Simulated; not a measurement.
**Rh: a failed or faulty run and its cure**

System: Rh (Pm-3m, 1 atom in the cell).
Method of the first run: DFT, PBE, plane waves, PAW, no spin polarisation.

Some settings of this run were made unusual or wrong on purpose. Text and figures count atoms from 1; the logs count them from 0 in places.

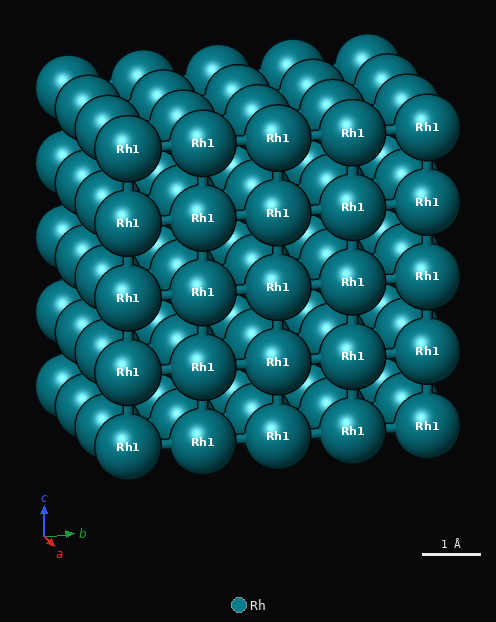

Fig. 1: The input geometry (ball-and-stick view of the cell of the calculation, repeated 3 × 4 × 4, seen at an oblique angle; atoms are numbered from 1 in the order of the input).

**Input, the first run**
```yaml
crystal:
  lattice:
    - [1.34261679, 0.0, 0.0]
    - [0.0, 1.34261679, 0.0]
    - [0.0, 0.0, 1.34261679]
  atoms:
    - { symbol: Rh, position: [0.0, 0.0, 0.0] }
kpoints:
  mp_grid: { grid: [15, 15, 15] }
  band_path:
    path:
      - [0.0, 0.0, 0.0]
      - [0.0, 0.5, 0.0]
      - [0.5, 0.5, 0.0]
      - [0.0, 0.0, 0.0]
      - [0.5, 0.5, 0.5]
      - [0.0, 0.5, 0.0]
      - [0.5, 0.5, 0.5]
      - [0.5, 0.5, 0.0]
    npoints: 8
scf:
  occupations: { method: fermi_dirac, width: 0.1 }
  max_iter: 75
hamiltonian:
  xc: pbe
  pseudopotentials: { kind: paw }
output:
  forces: true
  stress: true
  eigenvalues: true
  populations: true
```

Command:
```bash
dft run input.yaml --threads 1 --pin off --max-ram 2048MiB --backend cpu --events-out ev --progress --plain --runs-dir out
```

Hardware: 1 thread of Arm Neoverse V2, 24 GiB of memory available, shared host.

**Output, shortened to warnings, some set-up lines, iterations and results (the first run)**
```
Basis set: ecut = 420 eV, 57 PW (Γ), exchange–correlation on 18×18×18 points (8 copies of the dense FFT grid, shifted against one another)
Symmetry: 48 space group operations
k-points: 120 of 3375
Initial density: superposition of atomic densities (neutral atoms: chi_scale 0, normalization atom), corrected by the library's trained network
[...]
SCF iter   1: F=—  HF=-6290.946696 eV  |F-HF|=—  |Δ(HF+E_count)|=         —  Δρ=3.92e0  dr2=1.14e2  ethr=1.77e-3  ⟨swp⟩=1.1  Hψ=5751  notcnv=0
SCF iter   2: F=—  HF=-6213.062052 eV  |F-HF|=—  |Δ(HF+E_count)|=    7.79e1  Δρ=1.34e0  dr2=8.88e0  ethr=1.77e-3  ⟨swp⟩=4.2  Hψ=7002  notcnv=0  defer=42
SCF iter   3: F=—  HF=-6212.210447 eV  |F-HF|=—  |Δ(HF+E_count)|=   8.52e-1  Δρ=3.08e-1  dr2=4.82e-1  ethr=1.77e-3  ⟨swp⟩=4.2  Hψ=5389  notcnv=0  defer=43
SCF iter   4: F=—  HF=-6213.020144 eV  |F-HF|=—  |Δ(HF+E_count)|=   8.10e-1  Δρ=3.15e-2  dr2=3.93e-3  ethr=1.77e-3  ⟨swp⟩=2.8  Hψ=3709  notcnv=0  defer=43
SCF iter   5: F=—  HF=-6213.022889 eV  |F-HF|=—  |Δ(HF+E_count)|=   2.74e-3  Δρ=2.06e-3  dr2=1.96e-5  ethr=2.31e-5  ⟨swp⟩=2.1  Hψ=2714  notcnv=0  defer=42
SCF iter   6: F=—  HF=-6213.022828 eV  |F-HF|=—  |Δ(HF+E_count)|=   6.03e-5  Δρ=3.02e-4  dr2=3.65e-7  ethr=1.15e-7  ⟨swp⟩=2.2  Hψ=2577  notcnv=0  defer=42
SCF iter   7: F=-6213.022828 eV  HF=-6213.022828 eV  |F-HF|=7.61e-10  |Δ(HF+E_count)|=   1.41e-7  Δρ=1.99e-5  dr2=1.66e-9  ethr=5.88e-10  ⟨swp⟩=7.7  Hψ=8744  notcnv=0
SCF 1 converged in 7 iterations: F = -6213.022828 eV  dr2 = 1.66e-9
NSCF: frozen V_eff on 57 k-points
SCF converged after 7 iterations
Free energy (F): -6213.022828 eV
Harris-Foulkes:  -6213.022828 eV  (|F-HF|=7.61e-10)
Internal energy: -6213.012143 eV  (E = F + TS)
E sigma→0 (E₀):  -6213.017486 eV
Entropy (-TS):   -0.010685 eV (-10.685 meV/atom)
Fermi energy:    138.865287 eV
--- Per-component energies (eV) ---
  E_band       = 1511.547474
  E_kinetic    = 826.751565
  E_local      = 570.688802  (includes V_loc(G=0)·N_el)
  E_nonlocal   = 612.770143
  E_hartree    = 111.247643
  E_xc         = -247.633299
  E_vxc        = -313.712617  (∫ρ·V_xc dr)
  E_paw        = -3689.676271  (= ΣΔE_a)
  E_vpaw       = -407.447434  (= ΣTr[D̂ρ^β])
  E_aug_tail   = 0.001062  (compensation charges beyond the density's cutoff)
  E_ewald      = -4397.161788
  E_smearing   = -0.010685  (= −TS)
  E_closure    = 0.000000  (closes the sum)
  Σ components = -6213.022828   (vs F -6213.022828, Δ=0.00e0)
--- Forces (eV/Å), atoms counted from 1 ---
  atom   1  Rh     0.00000000     0.00000000     0.00000000
  max |Σ_I F_I| component: 1.73e-31 eV/Å
--- Stress (GPa, compression-positive) ---
    22706.823283      -0.000000       0.000000
        0.000000   22706.823283       0.000000
        0.000000       0.000000   22706.823283
  P = ⅓ Tr σ = 22706.8233 GPa (227068.233 kbar)
--- Löwdin populations: 1 site ---
  site symbol       q [e]
     0     Rh     16.0561
  spilling = 0.055524 (of n_electrons = 17.000000)
```

Q: What went wrong, and how is the input to be mended?

A: The input was spoiled on purpose: a lattice far too small (`crystal.lattice`). The atoms are squeezed together and the pressure is enormous. The program still converged; that alone doesn't make its numbers results for the intended system.

A run of the same system that converges differs from this input as follows (lines with − go, lines with + come):
```diff
-    - [1.34261679, 0.0, 0.0]
-    - [0.0, 1.34261679, 0.0]
-    - [0.0, 0.0, 1.34261679]
+    - [1.8694094894, 0.0, 0.0]
+    - [0.0, 1.8694094894, 0.0]
+    - [0.0, 0.0, 1.8694094894]
-  max_iter: 75
+  dos: { projected: true, de: 0.2, e_range: [-14, 8] }
```

**Output, shortened to warnings, some set-up lines, iterations and results (the second run)**
```
Basis set: ecut = 420 eV, 123 PW (Γ), exchange–correlation on 30×30×30 points (8 copies of the dense FFT grid, shifted against one another)
Symmetry: 48 space group operations
k-points: 120 of 3375
Initial density: superposition of atomic densities (neutral atoms: chi_scale 0, normalization atom), corrected by the library's trained network
[...]
SCF iter   1: F=—  HF=-6383.981016 eV  |F-HF|=—  |Δ(HF+E_count)|=         —  Δρ=2.39e-1  dr2=2.25e0  ethr=1.77e-3  ⟨swp⟩=6.0  Hψ=10061  notcnv=0
SCF iter   2: F=—  HF=-6383.019736 eV  |F-HF|=—  |Δ(HF+E_count)|=   9.61e-1  Δρ=8.09e-2  dr2=1.17e-1  ethr=1.77e-3  ⟨swp⟩=3.0  Hψ=4391  notcnv=0  defer=26
SCF iter   3: F=—  HF=-6382.949667 eV  |F-HF|=—  |Δ(HF+E_count)|=   7.01e-2  Δρ=2.72e-2  dr2=1.18e-2  ethr=6.91e-4  ⟨swp⟩=2.0  Hψ=2151  notcnv=0  defer=26
SCF iter   4: F=—  HF=-6382.940852 eV  |F-HF|=—  |Δ(HF+E_count)|=   8.81e-3  Δρ=1.25e-3  dr2=3.23e-5  ethr=6.97e-5  ⟨swp⟩=2.2  Hψ=2474  notcnv=0  defer=26
SCF iter   5: F=—  HF=-6382.940920 eV  |F-HF|=—  |Δ(HF+E_count)|=   6.75e-5  Δρ=3.04e-4  dr2=3.29e-6  ethr=1.90e-7  ⟨swp⟩=2.0  Hψ=2589  notcnv=0  defer=26
SCF iter   6: F=-6382.940919 eV  HF=-6382.940919 eV  |F-HF|=5.74e-8  |Δ(HF+E_count)|=   1.04e-6  Δρ=4.82e-5  dr2=9.06e-8  ethr=5.88e-10  ⟨swp⟩=6.4  Hψ=9246  notcnv=0
SCF 1 converged in 6 iterations: F = -6382.940919 eV  dr2 = 9.06e-8
NSCF: frozen V_eff on 57 k-points
SCF converged after 6 iterations
Free energy (F): -6382.940919 eV
Harris-Foulkes:  -6382.940919 eV  (|F-HF|=5.74e-8)
Internal energy: -6382.924369 eV  (E = F + TS)
E sigma→0 (E₀):  -6382.932644 eV
Entropy (-TS):   -0.016549 eV (-16.549 meV/atom)
Fermi energy:    54.139785 eV
--- Per-component energies (eV) ---
  E_band       = 359.924083
  E_kinetic    = 638.778242
  E_local      = -750.662743  (includes V_loc(G=0)·N_el)
  E_nonlocal   = 388.817859
  E_hartree    = 336.500121
  E_xc         = -235.483776
  E_vxc        = -297.166461  (∫ρ·V_xc dr)
  E_paw        = -3602.817067  (= ΣΔE_a)
  E_vpaw       = -292.853151  (= ΣTr[D̂ρ^β])
  E_aug_tail   = 0.000808  (compensation charges beyond the density's cutoff)
  E_ewald      = -3158.057814
  E_smearing   = -0.016549  (= −TS)
  E_closure    = -0.000000  (closes the sum)
  Σ components = -6382.940919   (vs F -6382.940919, Δ=0.00e0)
--- Forces (eV/Å), atoms counted from 1 ---
  atom   1  Rh    -0.00000000     0.00000000     0.00000000
  max |Σ_I F_I| component: 7.40e-32 eV/Å
--- Stress (GPa, compression-positive) ---
     1467.833218      -0.000000       0.000000
        0.000000    1467.833218       0.000000
       -0.000000       0.000000    1467.833218
  P = ⅓ Tr σ = 1467.8332 GPa (14678.332 kbar)
--- Löwdin populations: 1 site ---
  site symbol       q [e]
     0     Rh     16.8814
  spilling = 0.006976 (of n_electrons = 17.000000)
```

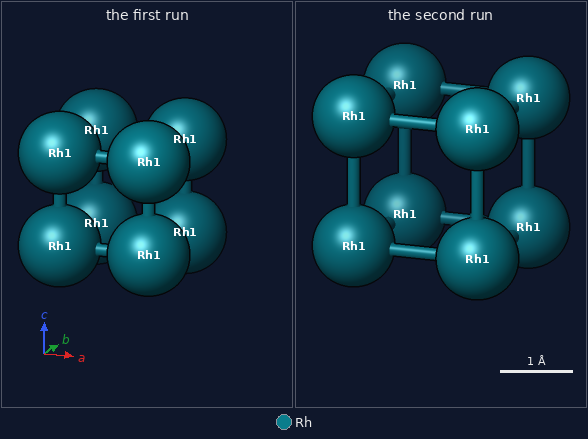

Fig. 2: The two input geometries at one scale (ball-and-stick view of the cell of the calculation, seen slightly off an axis). No atom moves by more than 0.005 Å relative to the cell. The volume changes by +169.9 %, with a = b = c 1.343 → 1.869 Å (+39.2 %). Among the contacts that change: Rh1–Rh1 1.343 → 1.869 Å.

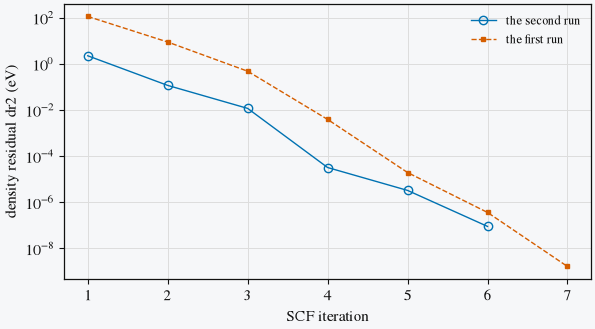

Fig. 3: Convergence of the two runs: density residual dr2 against the SCF iteration. The second run takes 6 iterations in all, and the first run takes 7.

**The two runs side by side**

| quantity | the first run | the second run |
| --- | --- | --- |
| outcome | converged | converged |
| free energy per atom (eV) | −6213.0228 | −6382.9409 |
| energy per atom, smearing taken to zero (eV) | −6213.0175 | −6382.9326 |
| pressure (GPa) | 22706.82 | 1467.83 |
| volume per atom (Å³) | 2.42 | 6.53 |
| largest force (eV/Å) | 0.000 | 0.000 |
| SCF iterations | 7 | 6 |
| irreducible k-points | 120 | 120 |
| plane waves at Γ | 57 | 123 |
| wall time (shared host) | 0.93 s | 1.5 s |

With the same functional and potentials, the second run lies 169918.1 meV per atom lower. The pressure goes from 22706.82 to 1467.83 GPa. The volume per atom goes from 2.42 to 6.53 Å³. The SCF takes 6 iterations against 7. The plane waves at Γ go from 57 to 123.

Notes on the second run: The cell is under a pressure of 1468 GPa at this level, so it is not at its volume of zero pressure.
